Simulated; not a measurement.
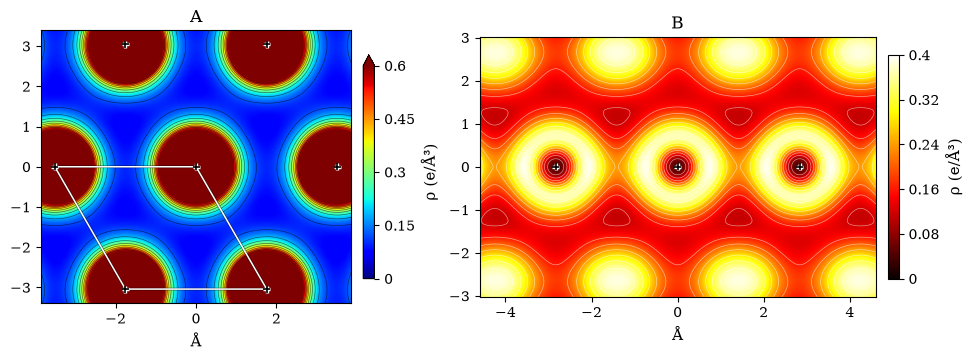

The valence electron density of 2 systems, each on a plane through atoms (crosses mark nuclei in the plane).

Computed with DFT, BLYP, plane waves (420 eV) with PAW, scalar-relativistic.

System 1: In, the (001) plane of the conventional cell. Space group P6₃/mmc; set up as In, hcp; a generated structure, not necessarily the stable one; changed on purpose from its base cell (volume × 0.96).

System 2: Si, the (010) plane of the conventional cell. Space group P6₃/mmc; set up as Si, hcp; a generated structure, not necessarily the stable one; changed on purpose from its base cell (volume × 1.12); computed pressure about −5 GPa in this cell.

```
Si
1.0
     2.83325    0.00000    0.00000
    -1.41663    2.45367    0.00000
     0.00000    0.00000    5.33819
Si
2
Cartesian
  0.0000 1.6358 1.3345
  1.4166 0.8179 4.0036
```

> Which map belongs to which system?

Panel A is system 1, In: the plane holds In. Panel B is system 2, Si: the plane holds Si. Si–Si (2.83 Å): ρ is about 0.24 e/Å³ halfway.

Time and hardware: of two timed runs behind this (BLYP equation of state; inputs of 2 atoms), the shorter needed 1.3 s of wall time and the longer 4.9 s, on 2 threads of Intel Xeon Platinum 8259CL (Skylake/Cascade Lake) or Intel Xeon Platinum 8488C (Sapphire Rapids). The hosts were shared, so the times are rough. The program was a development build.
